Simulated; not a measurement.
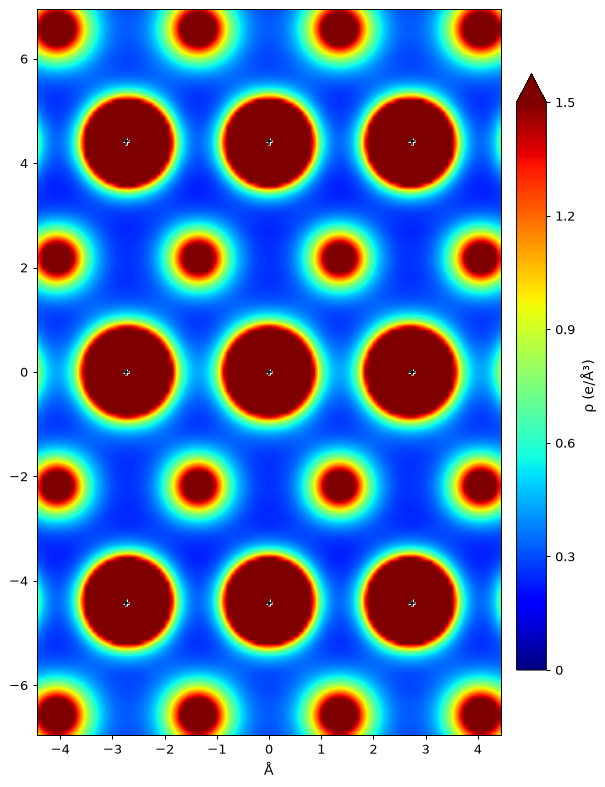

The valence electron density on a plane through atoms (crosses mark nuclei in the plane).

Computed with an electronic-structure code, DFT PBE, scalar-relativistic, plane waves, PAW.

Candidates:
A. TaSi2, a = 4.41 Å, b = 4.41 Å, c = 2.65 Å, α = 90.00°, β = 90.00°, γ = 120.00°. Space group P6/mmm; a structure generated by program, which may or may not match a known phase; computed without spin polarisation.
B. IrRh2, a = 2.73 Å, b = 2.73 Å, c = 13.22 Å, α = 90.00°, β = 90.00°, γ = 120.00°. Space group P6₃/mmc; a structure generated by program, which may or may not match a known phase; computed without spin polarisation.
C. IrRu4, a = 6.04 Å, b = 6.04 Å, c = 3.82 Å, α = 90.00°, β = 90.00°, γ = 90.00°. Space group I4/m; a structure generated by program, which may or may not match a known phase; computed without spin polarisation.

Q: Which system is this?

A: Candidate B: IrRh2 on the (100) plane of the conventional cell, which holds Ir and Rh. Rh–Rh (2.73 Å): ρ at the midpoint is about 0.34 e/Å³. Ir–Ir (2.73 Å): ρ is about 0.44 e/Å³ halfway.

Run times: 3 timed runs behind this (PBE cell relaxation; inputs of 3 to 6 atoms) took 38 s to 4 min of wall time each, on one thread of Arm Neoverse V2 or Intel Xeon Platinum 8259CL (Skylake/Cascade Lake). The hosts were shared, and the program was a development build.
